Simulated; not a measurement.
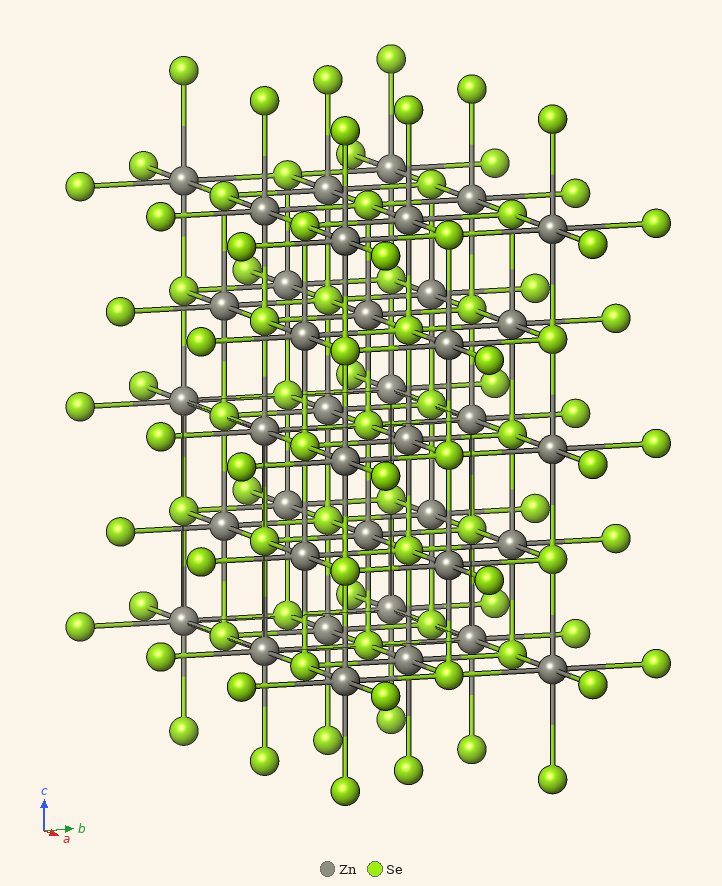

Drawn in the ball-and-stick manner and seen slightly off an axis. One conventional unit cell is drawn solid; the view covers 2×1×2 cells. Some neighbours outside the box are added.

ZnSe, space group Fm-3m (No. 225), a = 5.32 Å, b = 5.32 Å, c = 5.32 Å, α = 90.00°, β = 90.00°, γ = 90.00°.

The calculation: DFT, HSE06, plane waves, PAW, with a cutoff energy of 420 eV, k-points about 0.51 Å⁻¹ apart, Fermi-Dirac smearing of 0.02 eV, no spin polarisation.

> What is the band gap, if any?

No gap: in this calculation bands cross the Fermi level.

> Under what pressure is the structure?

The computed pressure is 1.5 GPa (compressed: it would expand).

Source of the structure: a structure type filled with these elements by a generator (whether the compound takes this form wasn't checked). Earlier steps of the study may have refined or changed the cell and positions. The program was used for an electronic-structure calculation on it.

The HSE06 single point behind this (2 atoms in its input) took 4.3 s of wall time on 4 threads (processor not recorded). The command was `dft run input.yaml --threads 4 --pin off --max-ram 3686MiB --backend cpu --events-out ev --progress --plain --runs-dir out`. The program was a development build.
